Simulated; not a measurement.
Hf₂S

```
Hf S
1.0
     3.44642    0.00000    0.00000
    -1.72321    2.98469    0.00000
     0.00000    0.00000    5.68283
Hf S
2 1
Direct
  0.66667 0.33333 0.70821
  0.33333 0.66667 0.29179
  0.00000 0.00000 0.00000
```

Space group P-3m1; a generated structure, not necessarily the stable one.

Computed with DFT PBE, scalar-relativistic, plane waves, PAW.

The density is the valence pseudo-density of a PAW calculation; it isn't the true density close to the nuclei.

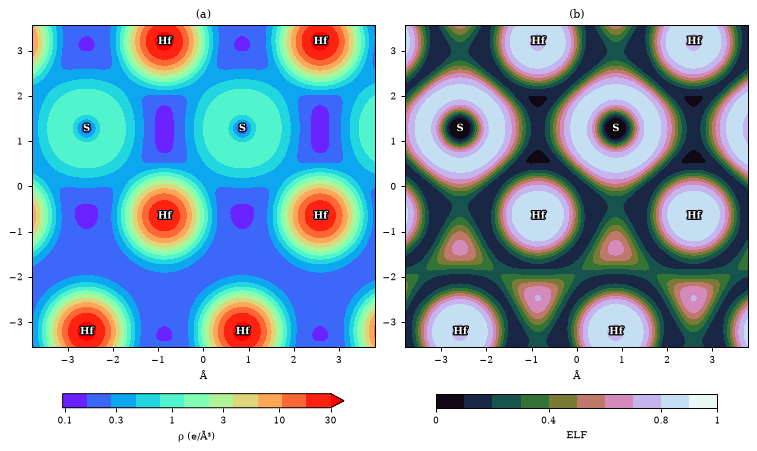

Figure 1. (a) valence electron density; (b) electron localisation function on the (011) plane of the conventional cell.

### What do the fields say about this system?

The plane passes through Hf and S nuclei.
Hf–S (2.59 Å): ρ at the midpoint is about 0.38 e/Å³; the ELF peaks at about 0.85 in the valence shell of S, 0.8 Å from its nucleus, and is about 0.25 at the midpoint; no localised pair shows between them.
Hf–Hf (3.09 Å): ρ at the midpoint is about 0.21 e/Å³; the ELF is about 0.30 at the midpoint: no localised pair shows between them.
Between the atoms the lowest density in this plane is 0.13 e/Å³.
The features right at Hf lie inside the PAW spheres, where the map follows smoothed inner orbitals and isn't to be read closely.

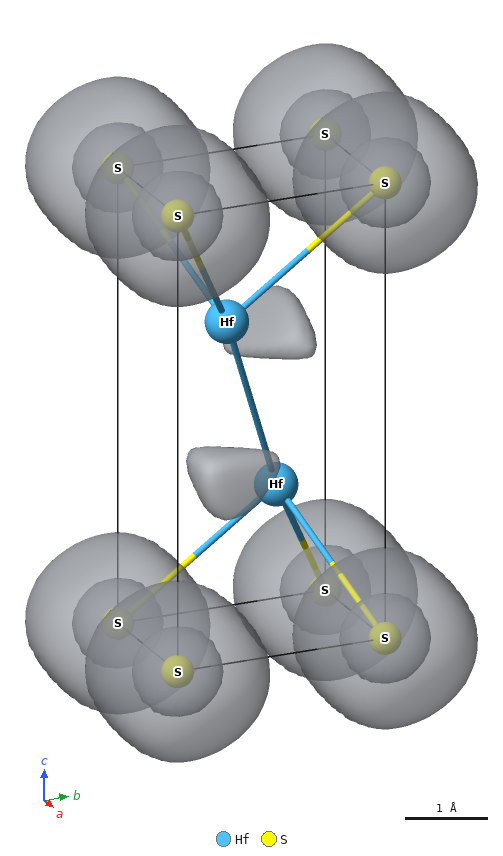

Figure 2. Isosurface of the ELF at 0.7 (grey), seen slightly off an axis. Core shells and regions of very low density are left out. Sticks mark near contacts.

### Describe the localisation domains.

The surface consists of one region wrapped around S (its valence shell) and two pockets between the atoms, centred on no nucleus (multi-centre or interstitial), counted in one cell of 3 atoms. Any copies at cell faces, edges or corners count once.

### Does the calculation make it a metal, or give it a gap?

It has no gap at the Fermi level in this calculation.

### Which way does charge flow, and how much by Bader's partition?

Electrons move from Hf towards S. Bader charges: Hf +0.73 and S −1.47 e.

The PBE single point behind this (3 atoms in its input) took 49 s (wall time) on one thread of Arm Neoverse V1, with a peak memory of 0.49 GiB. The command was `dft run input.yaml --threads 1 --pin off --max-ram 2560MiB --backend cpu --events-out ev --progress --plain --runs-dir out`. The host was shared, and the program was a development build.
